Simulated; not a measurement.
System: Ba, space group Im-3m (No. 229) (one of a set of cubic test structures, which need not be the stable phase).

Calculation (development build): equation of state of a cubic crystal from periodic Kohn-Sham density functional theory without spin; pressure corrected for the finite basis. Level: HSE06.

structure type bcc; atoms in cell 1; space group number 229; lattice centring body-centred primitive; k mesh 6×6×6; occupation method Fermi–Dirac; occupation width 0.1 eV; wave cutoff 700 eV; datasets hard PAW; density tolerance 1e-10 eV; bands 14; density cutoff ratio 4; search for lower states default; exchange singularity regularized.

Describe the result: the energy above the lowest point against volume. The volume takes the values 58.19, 60.09, 61.99, 63.89, 65.78 Å³/atom.

The energy above the lowest point falls from 38.2 meV/atom at volume 58.19 Å³/atom to 0.0 meV/atom at 65.78 Å³/atom.

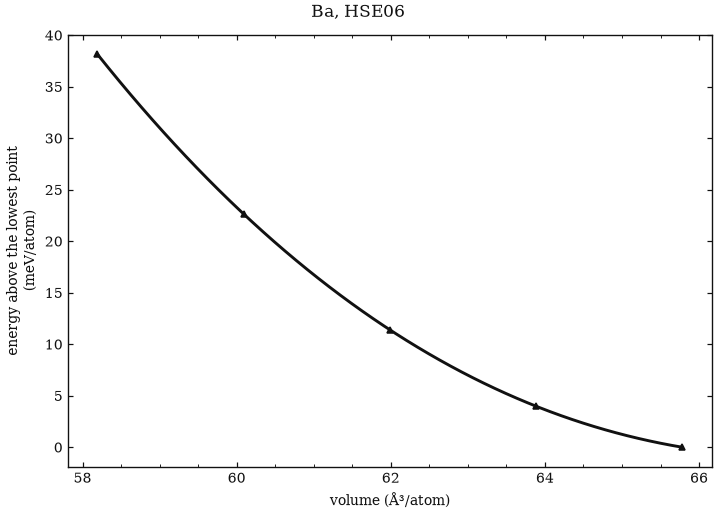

Note: modest k-mesh, values are not fully converged in k; pseudopotentials made with PBE, not this functional; the volumes run don't bracket the minimum of the energy, so any equilibrium value is extrapolated.
